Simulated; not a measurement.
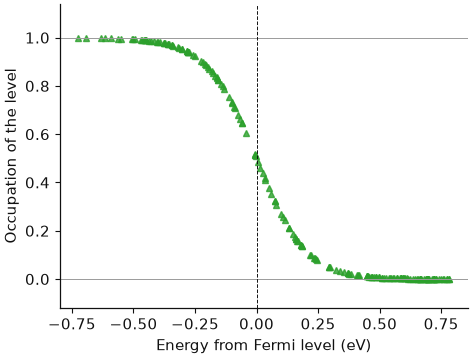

Occupations of the one-electron levels of the k mesh against their energy, from a run on TiH, space group F-43m, 2 atoms in the cell, with the program.

### Which smearing scheme was used (Fermi-Dirac, Gaussian, Methfessel-Paxton or cold), and about what width?

Fermi-Dirac smearing with a width of 0.1 eV. The occupations stay between 0 and 1 and have long exponential tails; the slope at the Fermi level is 1/(4 × width).

Cost: the run behind this (2 atoms in its input) needed 22 s (wall time) on one thread of Arm Neoverse V2. The host was shared with other jobs. The program was a development build.
